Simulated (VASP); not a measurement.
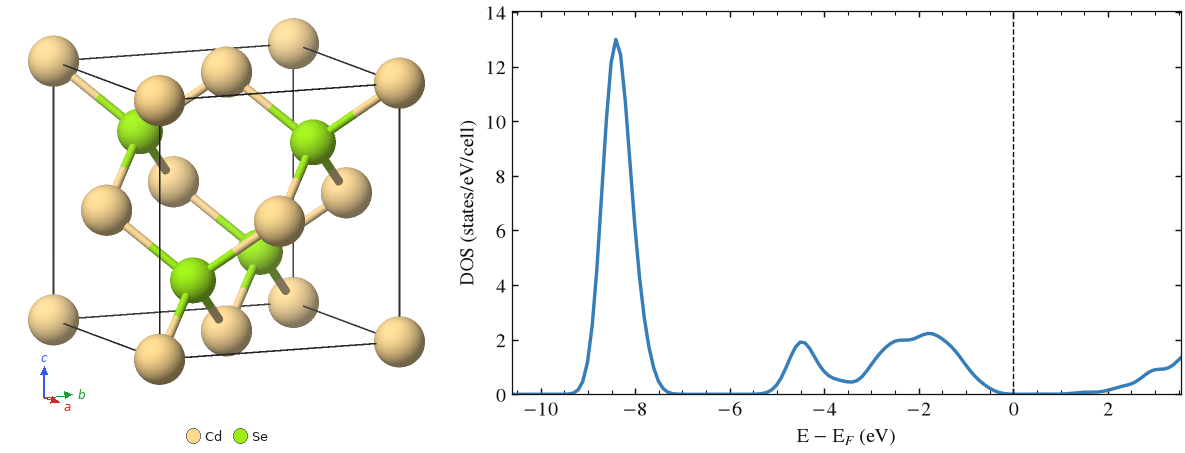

Density of states, beside the structure. Energies are counted from the Fermi level, put mid-gap where there is a gap. The DOS curve is built from the levels of the k mesh with Gaussians 0.55 eV wide, which also blur the band edges; ripples of that width can come from the mesh.

Calculation on zincblende CdSe, space group F-43m (No. 216), 2 atoms in the primitive cell; cubic a = 6.092 Å.

VASP 6.6.1; r2SCAN, VASP PAW PBE potentials, release 64 (Cd, Se), no spin polarisation, no spin-orbit coupling, 8×8×8 k mesh, 520 eV cutoff.

Metal or insulator, going by the density of states?

There is a gap; over the k points computed it is 1.08 eV (direct to within 0.02 eV).

Where is the tallest peak of the filled states in the window?

Within the window shown, the tallest peak of the filled states lies 7.9 eV under the valence-band top, at about 13 states per eV and cell.

The PAW data sets were made with another functional. Spin-orbit coupling is left out, which matters for Se. LDA, GGA and most meta-GGA functionals understate gaps. The usual form of CdSe is wurtzite, though both occur.

Time and hardware: the r2SCAN band structure behind this (2 atoms in its input) took 3.2 min on one MPI rank of Intel Xeon Platinum 8259CL (Skylake/Cascade Lake). The command was `mpirun -np 1 vasp_std > vasp.out`. The host was shared, so the time is rough.
